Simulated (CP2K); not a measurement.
System: ZrB.

```
Zr B
1.0
     3.30629    0.00000    0.00000
     0.00000    3.35484    0.00000
     0.00000    0.00000    2.94334
Zr B
1 1
Cartesian
  0.0000 1.6774 0.4210
  1.6531 0.0000 2.2619
```

Space group Pmm2; a generated structure, not necessarily the stable one; not relaxed (largest force 0.5 eV/Å); computed pressure about −23 GPa in this cell.

Method: Kohn-Sham DFT of a periodic cell, PBE, GTH-PBE with SR-SZV basis (CP2K).

Question: What can the converged valence pseudo-density and electron localisation function tell about the bonding?

Answer: Zr–B (2.60 Å): ρ at the midpoint is about 0.27 e/Å³; the ELF peaks at about 0.80 in the valence shell of B, 0.8 Å from its nucleus, and is about 0.20 at the midpoint.
Zr–Zr (2.94 Å): the density is about 0.25 e/Å³ at the midpoint; the ELF is about 0.30 at the midpoint; no shared electron pair shows on this line.
Zr–B (2.99 Å): the density is about 0.14 e/Å³ at the midpoint; the ELF peaks at about 0.75 in the valence shell of B, 0.9 Å from its nucleus, and drops to about 0.10 between the two atoms.

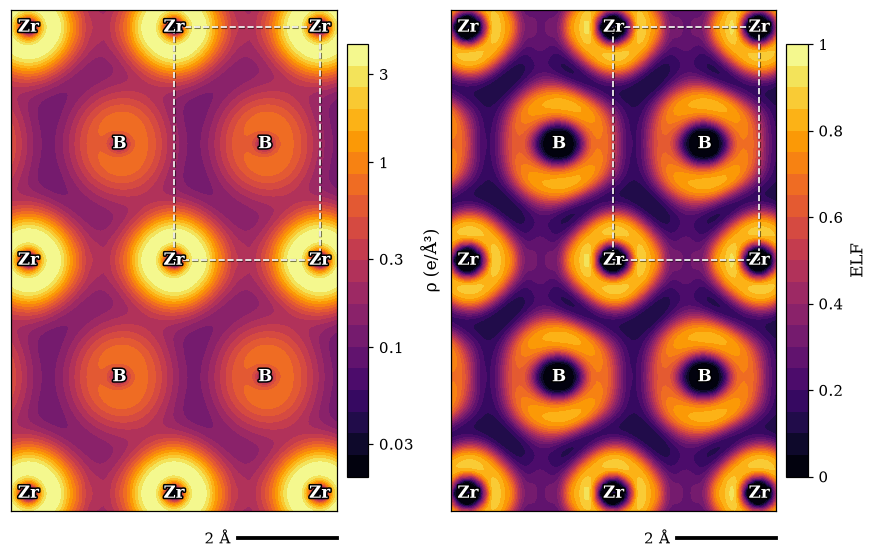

Computed valence pseudo-density and electron localisation function on the (110) plane of the conventional cell, in this order. 

Core electrons are replaced by pseudopotentials, and the valence fields are smoothed inside the atomic spheres.

Timing: the CP2K run behind this (2 atoms in its input) needed 15 s on one thread of Arm Neoverse V2. Command: `OMP_NUM_THREADS=1 cp2k.psmp -i zrb_charges.inp -o zrb_charges.out`. The host was shared, so the time is rough.
